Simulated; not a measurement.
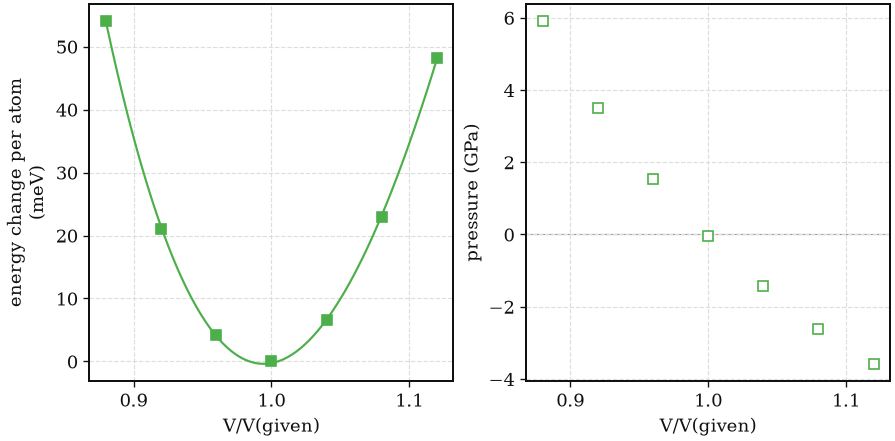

Calculation: plane-wave DFT, scalar-relativistic PAW made under PBE with cores redone for the functional, no dispersion; the given relaxed cell is scaled uniformly, energy at zero smearing counts from the unscaled cell, pressure at the given Fermi-Dirac smearing is positive in compression. Level: PBEsol, no spin polarisation.

wave cutoff 420 eV; smearing width 0.1 eV; k mesh 10×10×10.

Cell as given: a = 4.345 Å, b = 4.345 Å, c = 4.345 Å, α = 60.00°, β = 60.00°, γ = 60.00°; 2 atoms.

Caption: Energy change per atom and pressure against V/V(given) for Zr, space group Fd-3m (No. 227).

V(given) is 29.00 Å³/atom; the printed pressures vanish at a volume slightly off the minimum of the energy fit, as a finite basis (Pulay stress) and smearing make them.

A third-order Birch–Murnaghan fit gives V0 = 28.84 Å³/atom, B0 = 39.3 GPa. The energy change per atom is 54.01 meV at V/V(given) 0.88 and 48.14 meV at 1.12; the lowest computed point is at V/V(given) 1.00 (0.00 meV), and no other minimum shows. The pressure falls from 5.90 GPa at V/V(given) 0.88 to −3.58 GPa at 1.12, and changes sign near 1.00.

Cost: 7 timed runs behind this (PBEsol equation of state; inputs of 2 atoms) took 1.1 to 1.5 s of wall time each (median 1.3 s), on 2 threads of Arm Neoverse V1. The hosts were shared with other jobs. The program was a development build.
